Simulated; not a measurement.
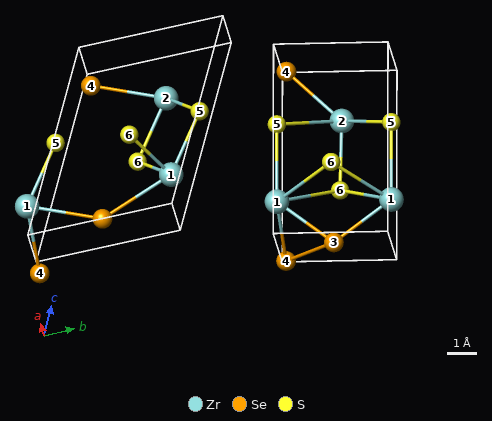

Two geometries of a crystal of ZrSeS (built on the LiBeP-129 type type), drawn at one scale. One is the start of a relaxation, the other its converged end. Style: ball-and-stick. Shown: the cell of the calculation, from a free direction.

Level of theory: DFT, PBEsol, plane waves, PAW. Settings: plane-wave cutoff 420 eV; k-point mesh 4 × 4 × 4; occupations fermi dirac; smearing width 0.05 eV; no spin polarisation; cell and atoms relaxed; force threshold 0.01 eV/Å; at most 120 steps.

> Which one is relaxed?

The left one is the relaxed one. Case: shaken. Over 18 accepted moves (21 points after the start) the energy falls by 410 meV per atom. The largest force component goes from 3.2 to 0.0025 eV/Å. The pressure goes from 2.69 to 0.01 GPa. The line search rejected the trial step at point 17 of the run, counted from 0. The SCF was repeated twice at an unchanged geometry on a basis and grid sized afresh for the cell, which shifted the energy by 32.4 meV per atom at most. Zr2 moves most relative to the cell: 0.70 Å along [0 3 1]. Largest moves by element: Zr 0.70 Å, S 0.67 Å, Se 0.49 Å. The drawn cell changes as follows: a 4.085 → 3.821 Å (−6.5 %), b 4.086 → 5.250 Å (+28.5 %), c 6.969 → 7.100 Å (+1.9 %), α 89.9° → 63.5°, β 90.4° → 90.0°, γ 90.1° → 90.0°; the volume changes by +9.5 %. Some distances before and after: Zr1–S6 2.979 → 4.724 Å, Zr2–S5 3.006 → 4.724 Å, Zr2–S5 (another image) 3.062 → 4.724 Å, Zr1–S6 (another image) 3.149 → 4.724 Å. Near contacts open: Zr1–S6 (2.98 → 4.72 Å), Zr1–S6 (3.15 → 4.72 Å), Zr2–S5 (3.01 → 4.72 Å), Zr2–S5 (3.06 → 4.72 Å). Among the angles between lasting bonds that change: Zr2–Se4–Zr2 95.1° → 136.4°, Zr1–Se3–Zr1 107.2° → 136.4°, Zr1–Se3–Zr2 120.6° → 104.0°. The space group (tolerance 0.01 Å) goes from P1 (No. 1) to P2_1/m (No. 11).

Timing: the PBEsol relaxation behind this (6 atoms in its input) took 3.5 min on 2 threads of Arm Neoverse V2, with a peak memory of 0.47 GiB. Launch command: `dft run input.yaml --threads 2 --pin off --max-ram 2211MiB --backend cpu --events-out ev --progress --plain --runs-dir out`. The host was shared, so the time is rough. The program was a development build.
